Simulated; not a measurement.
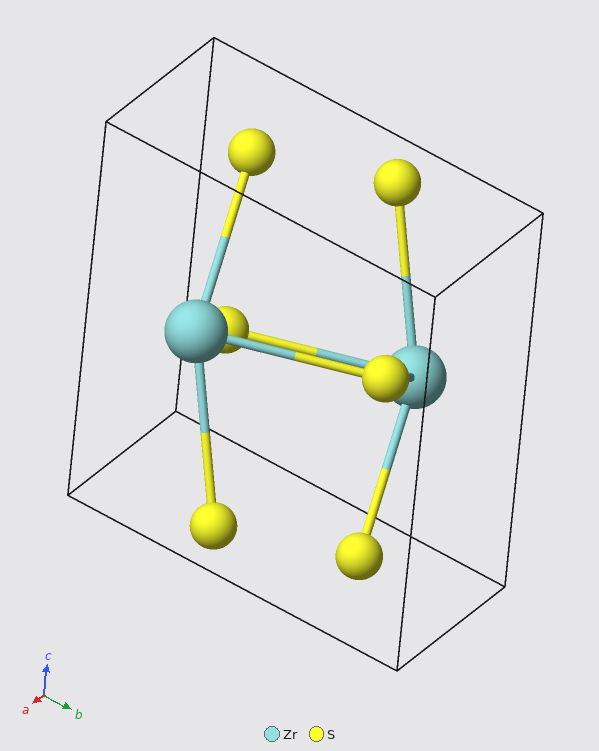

Ball-and-stick drawing of the structure, looking slightly off an axis. The frame is the cell (the run's own, in a reduced setting); atoms at its boundary are shown with their periodic copies.

```xyz
6
Lattice="-3.1019 0.0000 -4.1893 -3.1019 0.0000 4.1893 3.1019 4.1938 0.0000" Properties=species:S:1:pos:R:3 pbc="T T T"
Zr   -1.5509    2.0969   -2.0946
Zr   -1.5509    2.0969    2.0946
S    -3.1019    0.0000   -1.3972
S    -3.1019    2.7937    0.0000
S    -3.1019    0.0000    1.3972
S     0.0000    1.4001    0.0000
```

Method used: unnamed code, DFT PBE, scalar-relativistic, plane waves, PAW. It ran with a 420 eV plane-wave basis, k-points about 0.15 Å⁻¹ apart, Gaussian smearing of 0.1 eV, no spin polarisation.

### List the Bader charges.

Zr +1.85 e; S -0.92 e.

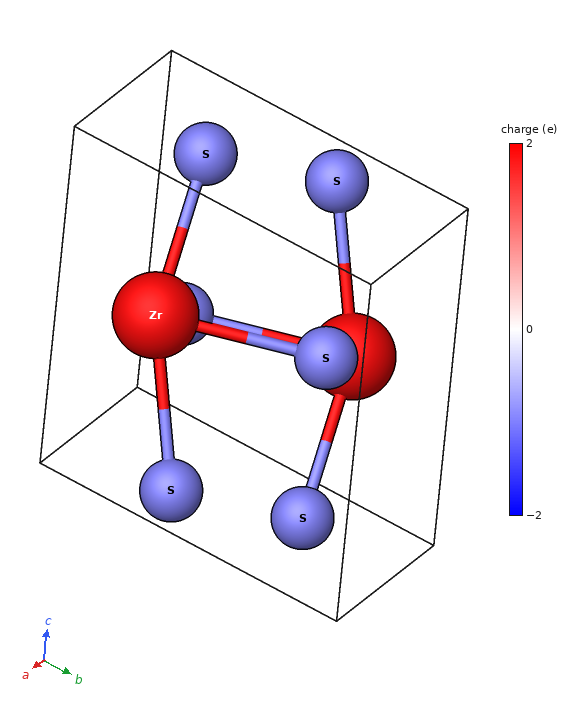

The atoms coloured by those charges.

The initial geometry was a structure type filled with these elements by a generator (whether the compound takes this form wasn't checked). Earlier steps of the study may have refined or changed the cell and positions. An electronic-structure calculation with the program was run on it.

The PBE single point behind this (6 atoms in its input) needed 1.9 min of wall time on one thread of Intel Xeon Platinum 8375C (Ice Lake), with a peak memory of 1 GiB. The command was `dft run input.yaml --threads 1 --pin off --max-ram 2560MiB --backend cpu --events-out ev --progress --plain --runs-dir out`. The host was shared with other jobs. The program was a development build.
